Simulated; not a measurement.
## InP: geometry relaxation

- system: InP (P6₃mc, 4 atoms in the cell)
- method: DFT r2SCAN, scalar-relativistic, plane waves, PAW, no spin polarisation

The structure was built on a prototype by a generator; it need not be a known phase. Figures and captions count atoms from 1; the log counts them from 0 in places.

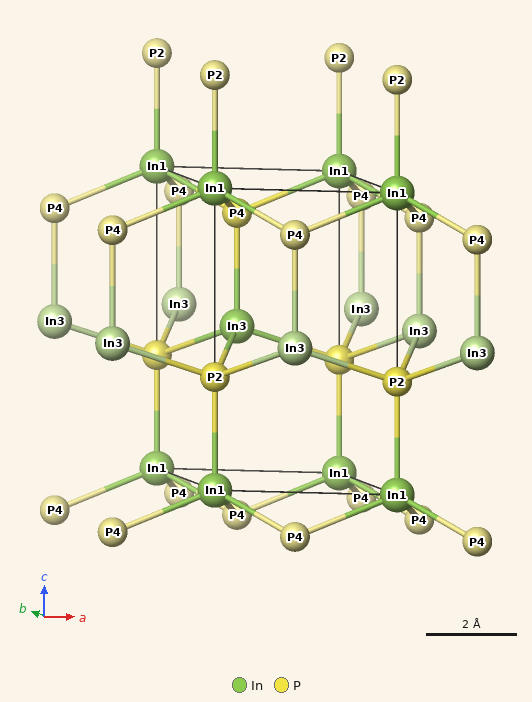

**Figure 1.** The starting structure (ball-and-stick view of the cell of the calculation, seen slightly off an axis; neighbours outside the cell are drawn fainter; atoms are numbered from 1 in the order of the input).

## Input
```yaml
crystal:
  lattice:
    - [4.144353, 0.0, 0.0]
    - [-2.072176, 3.589115, 0.0]
    - [0.0, 0.0, 6.7677]
  atoms:
    - { symbol: In, position: [0.0, 0.0, 0.0] }
    - { symbol: P, position: [0.0, 0.0, 0.375] }
    - { symbol: In, position: [0.33333333, 0.66666667, 0.5] }
    - { symbol: P, position: [0.33333333, 0.66666667, 0.875] }
basis:
  ecutwfc: 500
kpoints:
  mp_grid: { grid: [12, 12, 4] }
hamiltonian:
  xc: r2scan
scf:
  occupations: { method: gaussian, width: 0.02 }
output:
  forces: true
  stress: true
  eigenvalues: true
relax:
  adjacent_minimum: "off"
  f_tol: 0.005
  max_steps: 80
  cell: { stress_tol: 0.05 }
```

Launch command:
```bash
dft run input.yaml --threads 1 --pin off --max-ram 2560MiB --backend cpu --events-out ev --progress --plain --runs-dir out
```

## Output
```
Engine: dft, aarch64-unknown-linux-gnu
Pseudopotentials: kind: paw
Pseudopotential: In, paw, valence charge 13, recommended cutoff 500 eV (meta_gga), In.paw
Pseudopotential: P, paw, valence charge 5, recommended cutoff 500 eV (meta_gga), P.paw
Functional definition: r2SCAN
  parameter k0 = 0.174
  parameter k1 = 0.065
  parameter a1 = 4.9479
  exchange = r2scan_x(k0 = k0, k1 = k1, a1 = a1)
  correlation = r2scan_c
Crystal: 4 atoms, lattice volume = 100.667 Å³
Basis set: ecut = 500 eV, 2539 PW (Γ), exchange–correlation on 128×128×200 points (64 copies of the dense FFT grid, shifted against one another)
Bands: 22, of which v1, the nominal top of the filled ones, is band 18 counted from 1 (17 counted from 0)
Symmetry: 12 space group operations
Space group: P63mc (ITA 186), of the structure as read, at distance tolerance 4.7e-5 Å
k-points: 57 of 576 (time reversal used)
Non-local potential: In, projectors of the file, l = 0: 2, l = 1: 2, l = 2: 2, l = 3: 2
Non-local potential: P, projectors of the file, l = 0: 2, l = 1: 2, l = 2: 2
PAW form: soft (Blöchl's): semilocal exchange-correlation on the pseudo side does not see the compensation charge
PAW frozen core: In, regenerated for the run's functional (the file was generated under x = pbe(κ = 0.804, μ = 0.2195149727645171), c = pbe(β = 0.06672455060314922))
PAW frozen core: P, regenerated for the run's functional (the file was generated under x = pbe(κ = 0.804, μ = 0.2195149727645171), c = pbe(β = 0.06672455060314922))
PAW one-centre angular grid: In, 590 points (default); XC on 289 of its mesh's 2783 points in the sphere
PAW one-centre angular grid: P, 302 points (default); XC on 160 Gauss nodes
Initial density: superposition of atomic densities (neutral atoms: chi_scale 0, normalization atom), corrected by the library's trained network
Initial wavefunctions: pseudopotential atomic-orbital guess
Functional: x = r2scan, c = r2scan; τ floored in thin density (d = 2e-4 eV/Å³)
SCF iter   1: F=—  HF=-12743.430903 eV  |F-HF|=—  |Δ(HF+E_count)|=         —  Δρ=6.80e-3  dr2=3.53e-2  dr2_τ=2.27e-2  ethr=1.77e-3  ⟨swp⟩=7.5  Hψ=7085  notcnv=0
preconditioner: auto → Resta (q_TF=auto, 2.299 Å⁻¹)  ε∞=3.5  [insulator: Δε(μ)=1.196 eV  Ē_g=14.076 eV  σ=0.020 eV  W_gap=1.00  n_scr=22 (ndim 8)  ℏωp=22.2 eV  f_vac=0.031  D(μ)=0.00/eV (n_scr^D=0)  ε∞_Penn≈3.5]
SCF iter   2: F=—  HF=-12743.445969 eV  |F-HF|=—  |Δ(HF+E_count)|=   1.51e-2  Δρ=2.53e-3  dr2=3.90e-3  dr2_τ=1.99e-4  ethr=9.82e-5  ⟨swp⟩=3.2  Hψ=3210  notcnv=0
SCF iter   3: F=—  HF=-12743.446233 eV  |F-HF|=—  |Δ(HF+E_count)|=   2.63e-4  Δρ=8.90e-4  dr2=6.03e-4  dr2_τ=1.57e-5  ethr=1.08e-5  ⟨swp⟩=2.8  Hψ=2361  notcnv=0
SCF iter   4: F=—  HF=-12743.446379 eV  |F-HF|=—  |Δ(HF+E_count)|=   1.47e-4  Δρ=1.02e-4  dr2=1.65e-5  dr2_τ=4.79e-7  ethr=1.67e-6  ⟨swp⟩=2.1  Hψ=1743  notcnv=0
SCF iter   5: F=—  HF=-12743.446383 eV  |F-HF|=—  |Δ(HF+E_count)|=   3.51e-6  Δρ=2.15e-5  dr2=4.45e-7  dr2_τ=1.80e-8  ethr=4.58e-8  ⟨swp⟩=2.0  Hψ=2230  notcnv=0
SCF iter   6: F=-12743.446383 eV  HF=-12743.446383 eV  |F-HF|=3.38e-9  |Δ(HF+E_count)|=   1.30e-8  Δρ=4.49e-6  dr2=2.80e-8  dr2_τ=2.04e-9  ethr=2.78e-10  ⟨swp⟩=7.5  Hψ=6398  notcnv=0
SCF 1 converged in 6 iterations: F = -12743.446383 eV  dr2 = 2.80e-8
  greatest PAW one-centre occupation: 0.981 electrons in one spin orbital (limit 2), on the In atom at site 0 (counted from 0), in its partial waves of l = 2
relax step   1: F+E_penalty+E_count = -12743.44638281 eV  Δ(F+E_penalty+E_count) = +0.000e0 eV  max|allowed force component| = 2.055e-2 eV/Å  Δτ_max = 0.0000 Å  P = +1.681 GPa  Ω = 100.667 Å³  (6 SCF iters, dr2 threshold 1.00e-7 eV, accepted)
Crystal: 4 atoms, lattice volume = 103.686 Å³
Basis set: ecut = 500 eV, 2671 PW (Γ), exchange–correlation on 128×128×200 points (64 copies of the dense FFT grid, shifted against one another)
Initial density: handed on by an earlier stage of this run
Initial wavefunctions: those handed on with the density
iter 1 solved again at ethr=4.70e-6 eV; its pass at ethr=3.10e-3 eV (dr2=1.69e-3 eV) is discarded
SCF iter   1: F=—  HF=-12743.429379 eV  |F-HF|=—  |Δ(HF+E_count)|=         —  Δρ=1.02e-3  dr2=1.61e-3  dr2_τ=1.06e-2  ethr=4.70e-6  ⟨swp⟩=2.8  Hψ=9244  notcnv=0
preconditioner: auto → Resta (q_TF=auto, 2.287 Å⁻¹)  ε∞=3.5  [insulator: Δε(μ)=1.080 eV  Ē_g=13.877 eV  σ=0.020 eV  W_gap=1.00  n_scr=22 (ndim 8)  ℏωp=21.9 eV  f_vac=0.033  D(μ)=0.00/eV (n_scr^D=0)  ε∞_Penn≈3.5]
SCF iter   2: F=—  HF=-12743.458239 eV  |F-HF|=—  |Δ(HF+E_count)|=   2.89e-2  Δρ=9.97e-4  dr2=1.81e-3  dr2_τ=1.24e-5  ethr=4.47e-6  ⟨swp⟩=3.0  Hψ=2745  notcnv=0
SCF iter   3: F=—  HF=-12743.457896 eV  |F-HF|=—  |Δ(HF+E_count)|=   3.43e-4  Δρ=4.05e-4  dr2=2.51e-4  dr2_τ=3.74e-6  ethr=4.47e-6  ⟨swp⟩=2.0  Hψ=1607  notcnv=0
SCF iter   4: F=—  HF=-12743.457914 eV  |F-HF|=—  |Δ(HF+E_count)|=   1.77e-5  Δρ=9.14e-5  dr2=8.10e-6  dr2_τ=2.06e-7  ethr=6.97e-7  ⟨swp⟩=2.1  Hψ=1748  notcnv=0
SCF iter   5: F=—  HF=-12743.457917 eV  |F-HF|=—  |Δ(HF+E_count)|=   3.66e-6  Δρ=5.02e-5  dr2=4.73e-6  dr2_τ=5.19e-8  ethr=2.25e-8  ⟨swp⟩=2.0  Hψ=2263  notcnv=0
SCF iter   6: F=—  HF=-12743.457917 eV  |F-HF|=—  |Δ(HF+E_count)|=   5.09e-7  Δρ=3.71e-5  dr2=1.86e-6  dr2_τ=1.69e-8  ethr=1.31e-8  ⟨swp⟩=2.1  Hψ=2228  notcnv=0
SCF iter   7: F=—  HF=-12743.457917 eV  |F-HF|=—  |Δ(HF+E_count)|=   1.57e-7  Δρ=1.68e-5  dr2=4.38e-7  dr2_τ=4.39e-9  ethr=5.16e-9  ⟨swp⟩=1.0  Hψ=1261  notcnv=0
SCF iter   8: F=-12743.457916 eV  HF=-12743.457917 eV  |F-HF|=3.09e-8  |Δ(HF+E_count)|=   5.22e-8  Δρ=6.91e-6  dr2=7.24e-8  dr2_τ=8.17e-10  ethr=1.11e-9  ⟨swp⟩=6.0  Hψ=5193  notcnv=0
SCF 2 converged in 8 iterations: F = -12743.457916 eV  dr2 = 7.24e-8
  greatest PAW one-centre occupation: 0.981 electrons in one spin orbital (limit 2), on the In atom at site 2 (counted from 0), in its partial waves of l = 2
relax step   2: F+E_penalty+E_count = -12743.45791647 eV  Δ(F+E_penalty+E_count) = -1.153e-2 eV  max|allowed force component| = 1.435e-2 eV/Å  Δτ_max = 0.0042 Å  P = -0.426 GPa  Ω = 103.686 Å³  energy of the carried Pulay correction = -2.849e-4 eV  (8 SCF iters, dr2 threshold 4.00e-7 eV, accepted)
Crystal: 4 atoms, lattice volume = 103.081 Å³
Basis set: ecut = 500 eV, 2623 PW (Γ), exchange–correlation on 128×128×200 points (64 copies of the dense FFT grid, shifted against one another)
iter 1 solved again at ethr=2.75e-7 eV; its pass at ethr=3.10e-3 eV (dr2=9.89e-5 eV) is discarded
SCF iter   1: F=—  HF=-12743.457430 eV  |F-HF|=—  |Δ(HF+E_count)|=         —  Δρ=3.26e-4  dr2=1.10e-4  dr2_τ=7.98e-4  ethr=2.75e-7  ⟨swp⟩=3.7  Hψ=8969  notcnv=0
preconditioner: auto → Resta (q_TF=auto, 2.290 Å⁻¹)  ε∞=3.5  [insulator: Δε(μ)=1.090 eV  Ē_g=13.899 eV  σ=0.020 eV  W_gap=1.00  n_scr=22 (ndim 8)  ℏωp=21.9 eV  f_vac=0.029  D(μ)=0.00/eV (n_scr^D=0)  ε∞_Penn≈3.5]
SCF iter   2: F=—  HF=-12743.459065 eV  |F-HF|=—  |Δ(HF+E_count)|=   1.63e-3  Δρ=2.37e-4  dr2=8.72e-5  dr2_τ=8.05e-7  ethr=2.75e-7  ⟨swp⟩=2.4  Hψ=2517  notcnv=0
SCF iter   3: F=—  HF=-12743.459054 eV  |F-HF|=—  |Δ(HF+E_count)|=   1.15e-5  Δρ=9.16e-5  dr2=1.11e-5  dr2_τ=2.91e-7  ethr=2.42e-7  ⟨swp⟩=2.0  Hψ=1614  notcnv=0
SCF iter   4: F=—  HF=-12743.459056 eV  |F-HF|=—  |Δ(HF+E_count)|=   1.97e-6  Δρ=2.08e-5  dr2=5.41e-7  dr2_τ=2.34e-8  ethr=3.09e-8  ⟨swp⟩=2.5  Hψ=2031  notcnv=0
SCF iter   5: F=-12743.459056 eV  HF=-12743.459056 eV  |F-HF|=4.27e-8  |Δ(HF+E_count)|=   2.38e-7  Δρ=7.24e-6  dr2=9.00e-8  dr2_τ=1.60e-9  ethr=1.11e-9  ⟨swp⟩=7.0  Hψ=6216  notcnv=0
SCF 3 converged in 5 iterations: F = -12743.459056 eV  dr2 = 9.00e-8
relax step   3: F+E_penalty+E_count = -12743.45905575 eV  Δ(F+E_penalty+E_count) = -1.139e-3 eV  max|allowed force component| = 2.530e-4 eV/Å  Δτ_max = 0.0027 Å  P = -0.027 GPa  Ω = 103.081 Å³  energy of the carried Pulay correction = -2.285e-4 eV  (5 SCF iters, dr2 threshold 4.00e-7 eV, accepted)
Initial wavefunctions: pseudopotential atomic-orbital guess (no wavefunctions were taken with the density)
iter 1 solved again at ethr=2.04e-7 eV; its pass at ethr=3.10e-3 eV (dr2=7.33e-5 eV) is discarded
SCF iter   1: F=—  HF=-12743.459295 eV  |F-HF|=—  |Δ(HF+E_count)|=         —  Δρ=1.84e-5  dr2=1.17e-7  dr2_τ=2.37e-7  ethr=2.04e-7  ⟨swp⟩=4.0  Hψ=10947  notcnv=0
preconditioner: auto → Resta (q_TF=auto, 2.290 Å⁻¹)  ε∞=3.5  [insulator: Δε(μ)=1.097 eV  Ē_g=13.899 eV  σ=0.020 eV  W_gap=1.00  n_scr=22 (ndim 8)  ℏωp=21.9 eV  f_vac=0.029  D(μ)=0.00/eV (n_scr^D=0)  ε∞_Penn≈3.5]
SCF iter   2: F=—  HF=-12743.459296 eV  |F-HF|=—  |Δ(HF+E_count)|=   6.49e-7  Δρ=9.97e-6  dr2=3.28e-8  dr2_τ=1.00e-8  ethr=3.26e-10  ⟨swp⟩=3.0  Hψ=2481  notcnv=0
SCF iter   3: F=—  HF=-12743.459296 eV  |F-HF|=—  |Δ(HF+E_count)|=   9.36e-8  Δρ=1.14e-6  dr2=1.61e-9  dr2_τ=1.64e-10  ethr=9.12e-11  ⟨swp⟩=3.0  Hψ=2480  notcnv=0
SCF iter   4: F=—  HF=-12743.459296 eV  |F-HF|=—  |Δ(HF+E_count)|=  1.67e-10  Δρ=3.79e-7  dr2=2.04e-10  dr2_τ=5.75e-12  ethr=4.46e-12  ⟨swp⟩=2.0  Hψ=2280  notcnv=0
SCF iter   5: F=-12743.459296 eV  HF=-12743.459296 eV  |F-HF|=1.82e-11  |Δ(HF+E_count)|=  1.36e-10  Δρ=1.17e-7  dr2=1.54e-11  dr2_τ=2.09e-12  ethr=1.00e-12  ⟨swp⟩=6.1  Hψ=5657  notcnv=0
SCF 4 converged in 5 iterations: F = -12743.459296 eV  dr2 = 1.54e-11
relax step   4: F+E_penalty+E_count = -12743.45929592 eV  Δ(F+E_penalty+E_count) = -2.402e-4 eV  max|allowed force component| = 2.671e-4 eV/Å  Δτ_max = 0.0000 Å  P = -0.025 GPa  Ω = 103.081 Å³  stress off target by 3.88e-2 GPa  SCF on the basis re-selected at this cell (its energy is not comparable with the rows above)  (5 SCF iters)
```

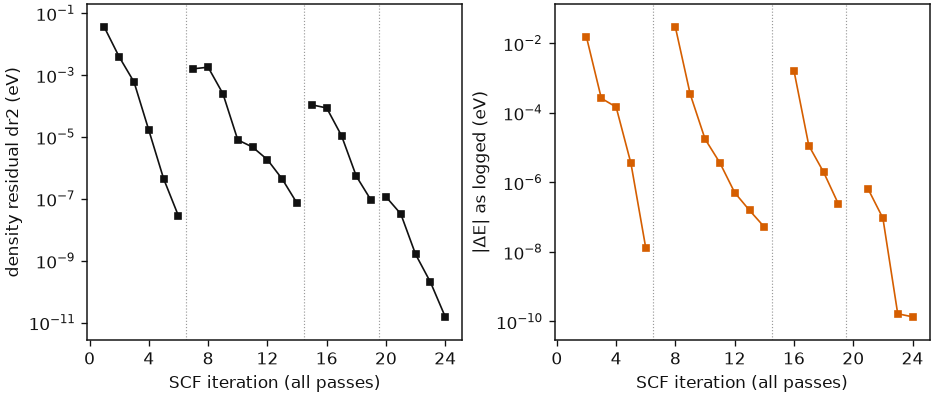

**Figure 2.** Convergence of the self-consistent field: density residual dr2 and size of the energy change against the SCF iteration. The dotted lines part the SCF passes of the relaxation: geometry steps, rejected trials and re-solves on a re-selected basis. The passes take 6, 8, 5 and 5 iterations.

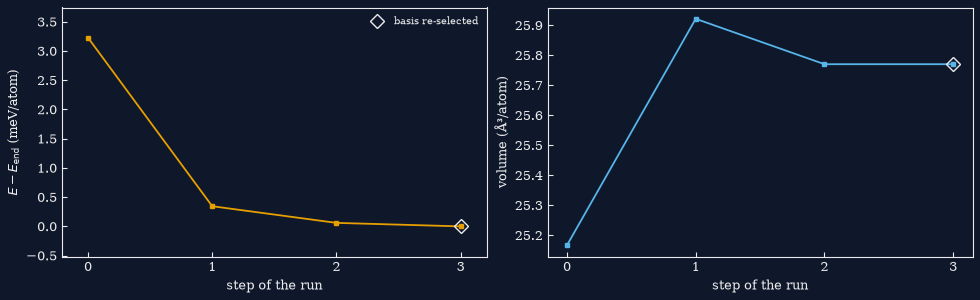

**Figure 3.** Progress of the relaxation, step by step (the first geometry is step 0 here and step 1 in the log).

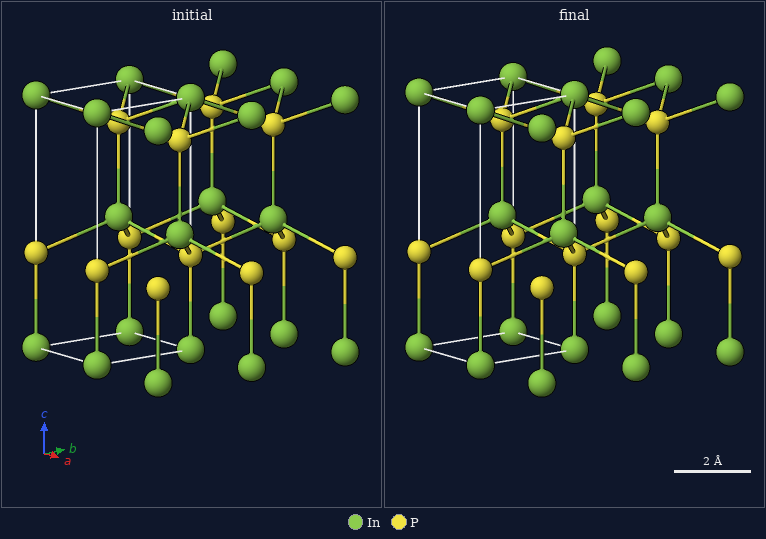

**Figure 4.** Before (left) and after (right) the relaxation, at one scale (ball-and-stick view of the cell of the calculation, repeated 2 × 2 × 1, seen slightly off an axis). The atoms keep their places relative to the cell (all moves are under 0.005 Å). The drawn cell changes as follows: a = b 4.144 → 4.170 Å (+0.6 %), c 6.768 → 6.844 Å (+1.1 %); the volume changes by +2.4 %. Distances before and after: In1–P2 2.538 → 2.564 Å. The space group stays P6_3mc (No. 186). The energy falls by 3.2 meV per atom in 2 geometry steps. Largest force component: 0.021 eV/Å at the start, 0.00027 eV/Å at the end. The pressure goes from 1.68 to −0.03 GPa. A last SCF at the same geometry on a re-selected plane-wave basis shifts the energy by −0.1 meV per atom. (Atoms are counted from 1 in the order of the input.)

```
basis re-selected at this cell: Δ(F+E_penalty+E_count) = -2.402e-4 eV, ΔP = +0.002 GPa vs the last step (what re-selecting the basis moved, of the pressure what is left beyond the Pulay correction that the steps carried, after the strain that the cell walked since its last selection, with what the two solves' SCF thresholds leave and, on support functions, any second-order correction that the steps lacked; it is no measure of the basis error at this ecutwfc). This SCF's stress stands 3.88e-2 GPa from its target on what of the cell is left free (relax.cell.stress_tol is 5.00e-2 GPa) and its largest allowed force component is 2.67e-4 eV/Å (relax.f_tol is 5.00e-3 eV/Å): within both
SCF converged after 5 iterations
Free energy (F): -12743.459296 eV
Harris-Foulkes:  -12743.459296 eV  (|F-HF|=1.82e-11)
Internal energy: -12743.459296 eV  (E = F + TS)
E sigma→0 (E₀):  -12743.459296 eV
Fermi energy:    7.113075 eV
--- Per-component energies (eV) ---
  E_band       = -132.112073
  E_kinetic    = 625.380906
  E_local      = -2832.838365  (includes V_loc(G=0)·N_el)
  E_nonlocal   = 803.068588
  E_hartree    = 1119.295026
  E_xc         = -517.497678
  E_vxc        = -341.757316  (∫ρ·V_xc dr)
  E_paw        = -9522.849422  (= ΣΔE_a)
  E_vpaw       = -644.962553  (= ΣTr[D̂ρ^β])
  E_aug_tail   = 0.000017  (compensation charges beyond the density's cutoff)
  E_vtau       = 20.406584  (kinetic-family band-sum trace: ∫τ·v_τ [+ j·A + Jᵃ·Aᵃ] dr)
  E_ewald      = -2419.767775
  E_core_change = 1.749407  (= ΣΔE_core)
  E_smearing   = -0.000000  (= −TS)
  E_closure    = 0.000000  (closes the sum)
  Σ components = -12743.459296   (vs F -12743.459296, Δ=0.00e0)
--- Forces (eV/Å), atoms counted from 1 ---
  atom   1  In     0.00000000     0.00000000    -0.00026715
  atom   2  P      0.00000000     0.00000000     0.00026711
  atom   3  In     0.00000000    -0.00000000    -0.00026715
  atom   4  P      0.00000000    -0.00000000     0.00026711
  max |Σ_I F_I| component: 6.33e-8 eV/Å
--- Stress (GPa, compression-positive) ---
       -0.038806      -0.000000       0.000000
        0.000000      -0.038806       0.000000
        0.000000       0.000000       0.002436
  P = ⅓ Tr σ = -0.0251 GPa (-0.251 kbar)
--- Band table (eV; the first three rows and the last of 57) ---
  k-point 0: bands = ["-8.2637", "-8.1418", "-8.1352", "-8.1352", "-8.1119", "-8.1119", "-8.0018", "-8.0018", "-7.9694", "-7.9694", "-5.3221", "-3.5935", "0.7608", "5.5270", "5.5270", "6.4580", "6.5644", "6.5644", "7.6615", "8.1120", "10.8450", "10.8450"]
  k-point 1: bands = ["-8.2465", "-8.1604", "-8.1325", "-8.1325", "-8.1160", "-8.1160", "-7.9964", "-7.9964", "-7.9735", "-7.9735", "-5.1424", "-3.9702", "1.4604", "4.9784", "5.6564", "5.6564", "6.3839", "6.3839", "8.2774", "8.6952", "11.0035", "11.0035"]
  k-point 2: bands = ["-8.2041", "-8.2041", "-8.1249", "-8.1249", "-8.1249", "-8.1249", "-7.9844", "-7.9844", "-7.9844", "-7.9844", "-4.6398", "-4.6398", "3.0611", "3.0611", "5.9954", "5.9954", "5.9954", "5.9954", "8.7030", "8.7030", "11.4516", "11.4516"]
  k-point 56: bands = ["-8.2880", "-8.2880", "-8.0788", "-8.0788", "-8.0734", "-8.0734", "-7.9902", "-7.9902", "-7.9872", "-7.9872", "-3.0692", "-3.0692", "0.8465", "0.8465", "3.2966", "3.2966", "5.0879", "5.0879", "9.4272", "9.4272", "11.5156", "11.5156"]
--- Relaxed structure (3 steps of the walk, 3 accepted, 1 SCFs on fresh bases) ---
  F+E_penalty+E_count = -12743.45929592 eV   max|allowed force component| = 2.671e-4 eV/Å   (the final SCF, on the basis selected at the relaxed cell)
  cell:  # Å, volume = 103.0810 Å³
    - [4.170217262008554, -2.904767103383908e-7, 3.1389474005528627e-18]
    - [-2.085108379444066, 3.6115142334381485, -1.5417094739299519e-18]
    - [5.12587954727467e-18, 5.235236923089599e-20, 6.8443274338126665]
  atoms:
    - { symbol: In, position: [3.2400994133301875e-17, -2.3129646413721624e-17, 0.00021499452939936523] }
    - { symbol: P, position: [3.236201591222579e-17, -2.312964641685667e-17, 0.3747850054706007] }
    - { symbol: In, position: [0.3333333333333333, 0.6666666666666666, 0.5002149945293994] }
    - { symbol: P, position: [0.3333333333333333, 0.6666666666666666, 0.8747850054706007] }
```

## Trajectory as extended XYZ (Å, eV, eV/Å), 4 frames, from step=1 to step=4
```
4
Lattice="4.1444 0.0000 0.0000 -2.0722 3.5891 0.0000 0.0000 0.0000 6.7677" Properties=species:S:1:pos:R:3:forces:R:3 step=1 energy=-12743.44638 pressure_GPa=1.68
In    0.0000    0.0000    0.0000    0.0000   0.0000  -0.0206
P     0.0000    0.0000    2.5379    0.0000   0.0000   0.0205
In    0.0000    2.3927    3.3838    0.0000   0.0000  -0.0206
P     0.0000    2.3927    5.9217    0.0000   0.0000   0.0205
4
Lattice="4.1735 0.0000 0.0000 -2.0868 3.6144 0.0000 0.0000 0.0000 6.8735" Properties=species:S:1:pos:R:3:forces:R:3 step=2 energy=-12743.45792 pressure_GPa=-0.43
In    0.0000    0.0000    0.0042    0.0000   0.0000  -0.0144
P     0.0000    0.0000    2.5733    0.0000   0.0000   0.0143
In    0.0000    2.4096    3.4410    0.0000   0.0000  -0.0144
P     0.0000    2.4096    6.0101    0.0000   0.0000   0.0143
4
Lattice="4.1702 0.0000 0.0000 -2.0851 3.6115 0.0000 0.0000 0.0000 6.8443" Properties=species:S:1:pos:R:3:forces:R:3 step=3 energy=-12743.45906 pressure_GPa=-0.03
In    0.0000    0.0000    0.0015    0.0000   0.0000  -0.0002
P     0.0000    0.0000    2.5652    0.0000   0.0000   0.0003
In    0.0000    2.4077    3.4236    0.0000   0.0000  -0.0002
P     0.0000    2.4077    5.9873    0.0000   0.0000   0.0003
4
Lattice="4.1702 0.0000 0.0000 -2.0851 3.6115 0.0000 0.0000 0.0000 6.8443" Properties=species:S:1:pos:R:3:forces:R:3 step=4 energy=-12743.45930 pressure_GPa=-0.03
In    0.0000    0.0000    0.0015    0.0000   0.0000  -0.0003
P     0.0000    0.0000    2.5652    0.0000   0.0000   0.0003
In    0.0000    2.4077    3.4236    0.0000   0.0000  -0.0003
P     0.0000    2.4077    5.9873    0.0000   0.0000   0.0003
```

## Results in brief

- outcome: converged
- space group (tolerance 0.01 Å): P6₃mc (186)
- electrons treated: 36
- free energy: −12743.4593 eV
- Fermi energy: 7.113 eV
- gap on the k-point mesh: 1.10 eV
- pressure: −0.03 GPa
- final volume: 103.08 Å³
- largest force (length of the vector) at the end: under 0.001 eV/Å
- final cell: a = 4.170 Å, b = 4.170 Å, c = 6.844 Å, α = 90.00°, β = 90.00°, γ = 120.00°
- hardware: 1 thread of Arm Neoverse N1, 60 GiB of memory available, shared host
- wall time: 4.1 min
- peak memory: 0.61 GiB
